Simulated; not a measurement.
System: zincblende CdS, space group F-43m (No. 216), 2 atoms in the primitive cell, relaxed with r2SCAN; unstrained, cubic a = 5.878 Å. The cell is strained biaxially in the xy plane; the length along z is relaxed again with r2SCAN. Points keep the names of the unstrained cell; those that the strain makes unlike carry their directions on the cubic axes x, y, z. Computed with an electronic-structure code: PBE, built-in PAW set, no spin polarisation, no spin-orbit coupling, 8×8×8 k mesh, 420 eV cutoff.

At 0 % the lowest conduction levels at the points plotted lie 1.09 eV (Γ), 2.98 eV (L), 3.60 eV (X [100]/[010]) and 3.60 eV (X [001]) above the valence top at Γ.

> How does each level move from −3.45 % to +3.35 %?

Γ goes from 1.03 through a maximum of 1.09 eV near 0 % to 0.92 eV, L goes from 2.86 through a maximum of 2.98 eV near 0 % to 2.76 eV, X [100]/[010] rises by 0.20 eV and X [001] falls by 0.38 eV. Unstrained, the X points are equivalent. At −3.45 % the lowest conduction level is 3.38 eV at X [100]/[010] and 3.71 eV at X [001] above the valence top, a splitting of 0.33 eV, or 95 meV for each 1 % of strain on average. The lowest is the one at Γ, over the whole range, so among these points the gap stays direct.

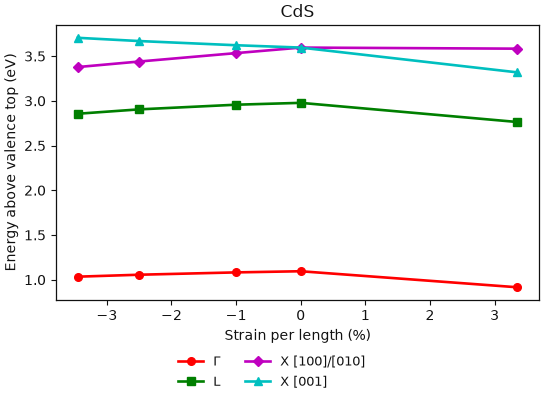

Lowest conduction level at each named k point, counted from the valence-band top at Γ.

```
 strain  Γ (eV)  L (eV)  X [100]/[010] (eV)  X [001] (eV)
−3.45 %    1.03    2.86                3.38          3.71
 −2.5 %    1.06    2.90                3.44          3.67
   −1 %    1.08    2.96                3.53          3.62
    0 %    1.09    2.98                3.60          3.60
+3.35 %    0.92    2.76                3.58          3.32
```

The strain splits the threefold valence top at Γ, and levels count from its highest part. LDA, GGA and most meta-GGA functionals understate gaps. The usual form of CdS is wurtzite, though both occur.

Run times: 5 timed runs behind this (PBE single point; inputs of 2 atoms) took 1.4 to 9.2 s of wall time each (median 4.1 s), on 2 to 4 threads of various Arm Neoverse and Intel Xeon processors (where recorded). Launch command of the longest: `dft run input.yaml --threads 2 --pin off --max-ram 2211MiB --backend cpu --events-out ev --progress --plain --runs-dir out`. Some hosts were shared, so the times are rough. The program was a development build.
